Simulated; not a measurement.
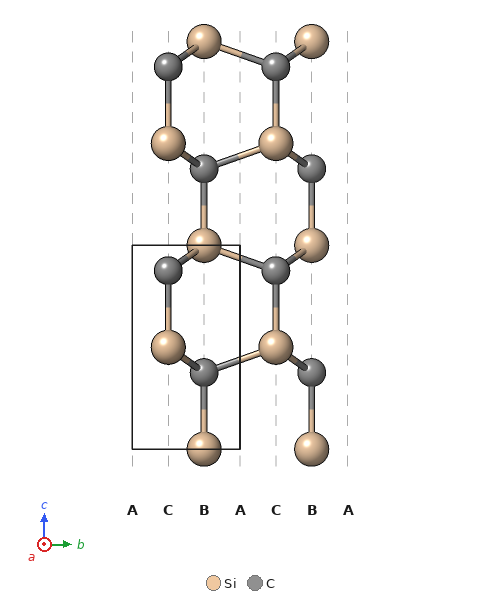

The picture looks along a close-packed row of the hexagonal mesh; c points upwards. The dashed lines mark the three columns A (0, 0), B (1/3, 2/3) and C (2/3, 1/3). The sequence starts with the first layer at or above the cell's origin.

The compound is SiC, taken as the geometry relaxed with DFT, PBEsol, plane waves, PAW; the starting structure was generated, so it need not be a known form of this composition.

Q: Read off the stacking sequence over one period.

A: Si(B) – C(B) – Si(C) – C(C) (four layers in 5.05 Å).

Heights of the layers:

```csv
layer,atoms (column),height (Å),to next (Å)
1,Si(B),0.00,1.89
2,C(B),1.89,0.63
3,Si(C),2.52,1.90
4,C(C),4.42,0.63
```

The PBEsol relaxation behind this (4 atoms in its input) needed 2.4 s of wall time on 4 threads of Arm Neoverse V2, with a peak memory of 0.35 GiB. The host was shared with other jobs. The program was a development build.
